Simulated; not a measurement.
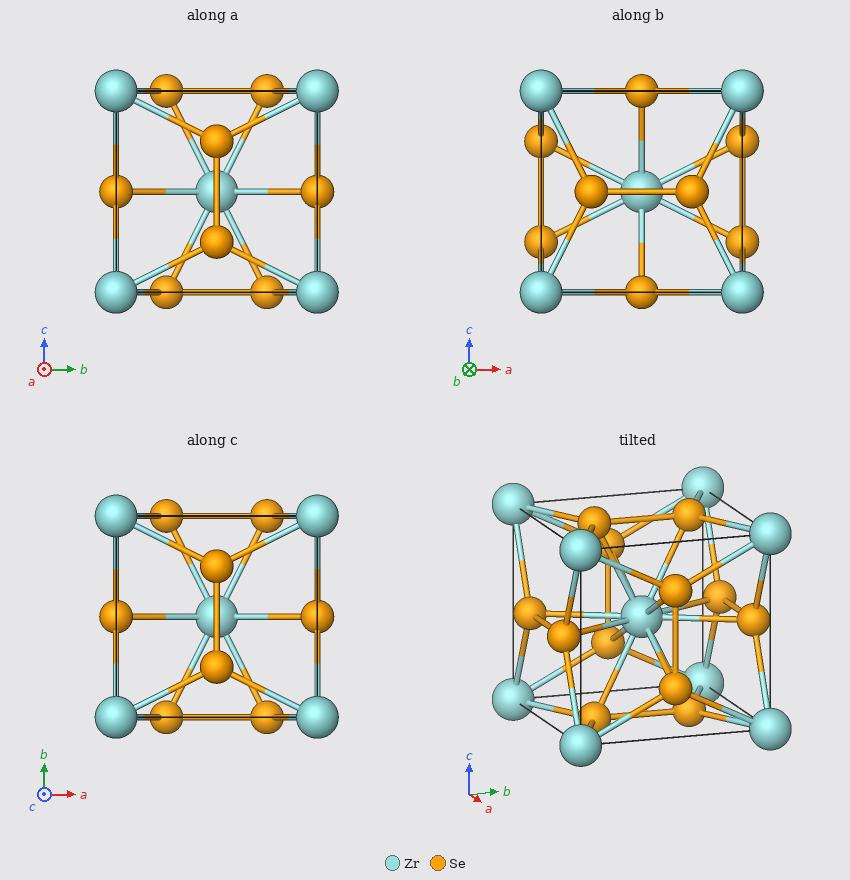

The image is a ball-and-stick drawing of a crystal, viewed along the a axis, along the b axis, along the c axis and slightly off an axis. The frame is the conventional unit cell; atoms at its boundary are shown with their periodic copies.

Lattice parameters: a = 5.404 Å, b = 5.404 Å, c = 5.404 Å, α = 90.00°, β = 90.00°, γ = 90.00°.

Q: Give the structure in the form of a table of Wyckoff sites.

A: Space group Pm-3n (No. 223).
| atom | site | x | y | z |
| --- | --- | --- | --- | --- |
| Zr | 2a | 0.0000 | 0.0000 | 0.0000 |
| Se | 6c | 0.0000 | 0.5000 | 0.2500 |

It goes back to a structure type filled with these elements by a generator (whether the compound takes this form wasn't checked). The geometry was optimised with DFT PBE, scalar-relativistic, plane waves, PAW.

Run time: the PBE cell relaxation behind this (8 atoms in its input) took 29 s (wall time) on one thread of Intel Xeon 6975P-C (Granite Rapids), with a peak memory of 0.67 GiB. The host was shared, so the time is rough. The program was a development build.
